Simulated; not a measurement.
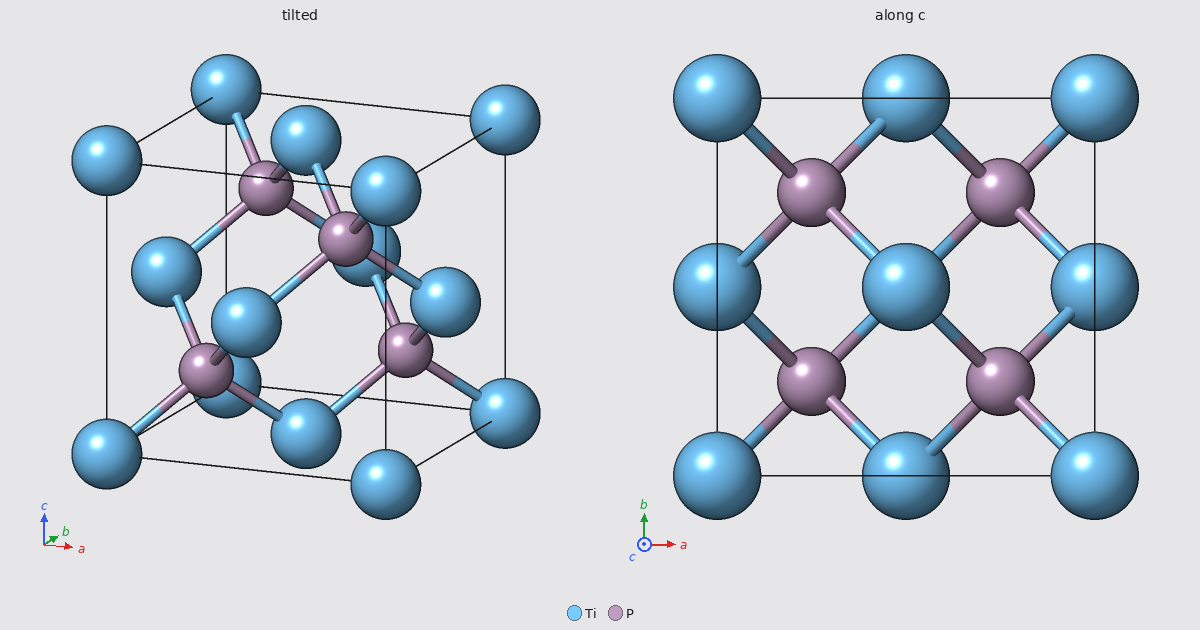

Structure drawing (ball-and-stick), viewed slightly off an axis and along the c axis. Atoms at the boundary of the conventional unit cell (the box) are drawn once for each face, edge or corner they touch. Cell: a = 5.44 Å, b = 5.44 Å, c = 5.44 Å, α = 90.00°, β = 90.00°, γ = 90.00°.

The geometry is that of a generated cell, made by putting these elements into a known structure type (the compound may or may not exist in this form), without relaxation. A calculation with the program used it as input.

What can be read from this drawing?

Answer. The formula is TiP. It belongs to space group F-43m (No. 216) and has a face-centred cubic lattice. The prototype is zinc blende (sphalerite type). With Z = 4, the cell contains 4 Ti, 4 P. The neighbours of Ti are four P in a tetrahedral arrangement at about 2.4 Å. P is surrounded by four Ti in a tetrahedral arrangement at about 2.4 Å. The bonds build a three-dimensional framework.

Calculation details: DFT, PAW plane waves, r2SCAN+U; plane waves up to 500 eV, k-points about 0.27 Å⁻¹ apart, Fermi-Dirac smearing of 0.049 eV, U_eff = 5.06 eV on Ti d, collinear spins.

Which atoms carry magnetic moments in this run, and how do they order?

Answer. The state reached has parallel main moments. Sizes: Ti 1.0 μB; net moment 2.0 μB in the run's cell of 4 atoms.

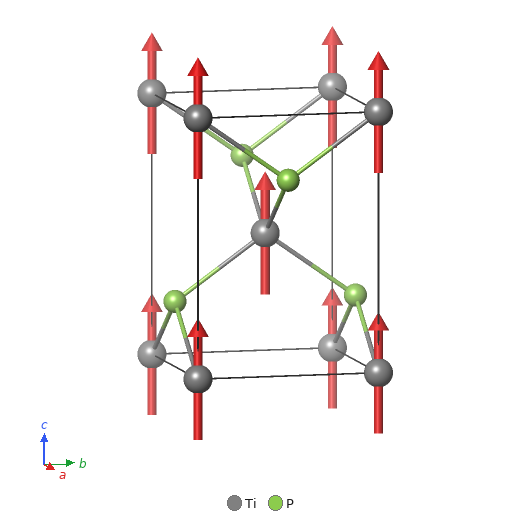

Site moments above 0.25 μB as arrows, small induced ones on non-metal atoms left out (red along the largest or up, blue against, purple across). The run's cell of 4 atoms is drawn, so axes and origin can differ from the first picture.

Does it come out as a metal, or with a gap?

Answer. No gap: in this calculation bands cross the Fermi level.

What charge does Bader's analysis assign to each element?

Answer. Ti +1.57 e; P -1.57 e.

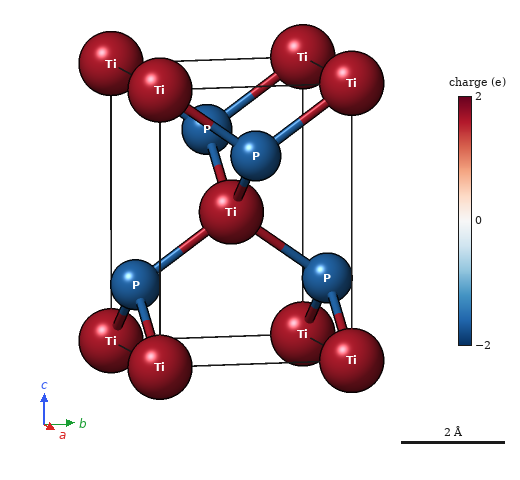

The atoms coloured by those charges. The run's cell of 4 atoms is drawn, so axes and origin can differ from the first picture.

Does this geometry sit at a stationary point of the energy?

Answer. No. The largest force is 0.26 eV/Å, on P. The pressure is 20.4 GPa, so the cell would expand.

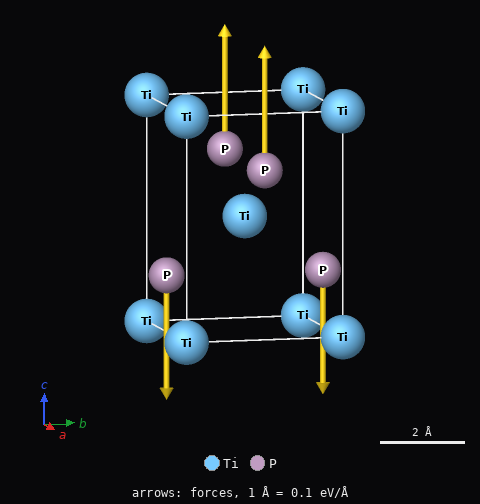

The forces as arrows. The run's cell of 4 atoms is drawn, so axes and origin can differ from the first picture.

Run time: the run behind this (4 atoms in its input) took 4.8 min on one thread (processor not recorded). The program was a development build.
